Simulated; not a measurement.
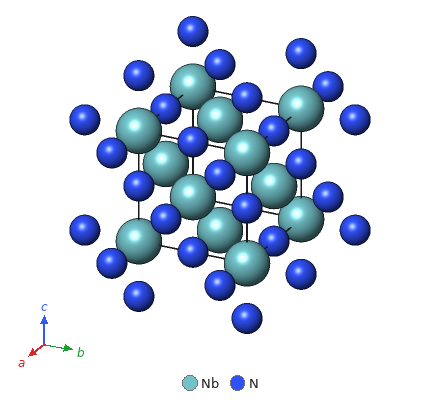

NbN (Fm-3m, No. 225): coordinates from a relaxation (final pressure about 9.3 GPa) with DFT, PAW plane waves, pbe+U, spin-orbit; the starting structure was generated, so it need not be a known form of this composition.

```
Nb N
1.0
     4.38371    0.00000    0.00000
     0.00000    4.38371    0.00000
     0.00000    0.00000    4.38371
Nb N
4 4
Cartesian
  0.0000 0.0000 0.0000
  0.0000 2.1919 2.1919
  2.1919 0.0000 2.1919
  2.1919 2.1919 0.0000
  2.1919 0.0000 0.0000
  2.1919 2.1919 2.1919
  0.0000 0.0000 2.1919
  0.0000 2.1919 0.0000
```

Question: What will a Z-contrast image along [211] show? The image is simulated as a sum over atoms of Z^1.6, blurred by a 0.88 Å probe (no channelling). The probe carries 15 % of its weight in a tail 2.5 times as wide. The display is stretched by a gamma of 0.8; percentages refer to the linear signal. Shot noise and the speckle of an amorphous layer were added.

Answer: The columns repeat on a rectangular net of 1.55 × 2.53 Å (plane group p2mm). The brightest columns hold 1 Nb per repeat. The N columns make no clear peak of their own: they are too faint or too near a brighter column. The shortest distance between visible columns is 1.55 Å in projection (between Nb columns). Along the beam the structure repeats every 5.37 Å (by the cell; the image doesn't show it).

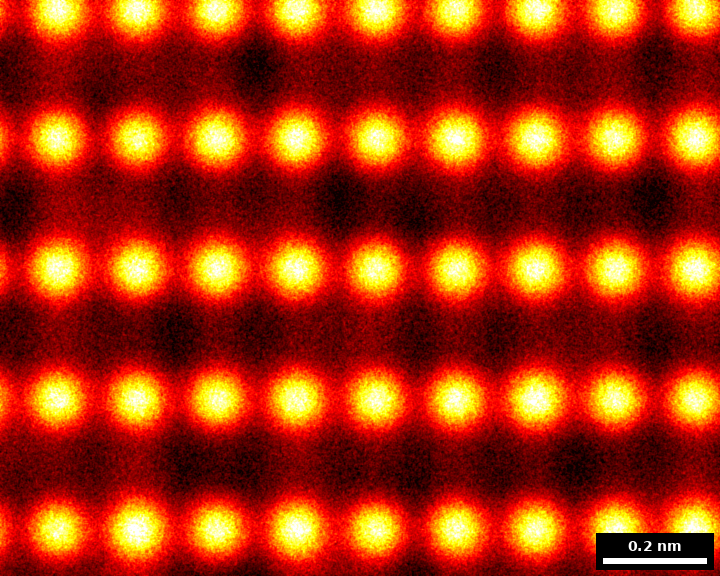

The simulated image.

Time and hardware: the run behind this (2 atoms in its input) took 11 s of wall time on 2 threads of Arm Neoverse V1. The command was `dft run input.yaml --threads 2 --pin off --max-ram 3584MiB --backend cpu --events-out ev --progress --plain --runs-dir out`. The host was shared with other jobs. The program was a development build.
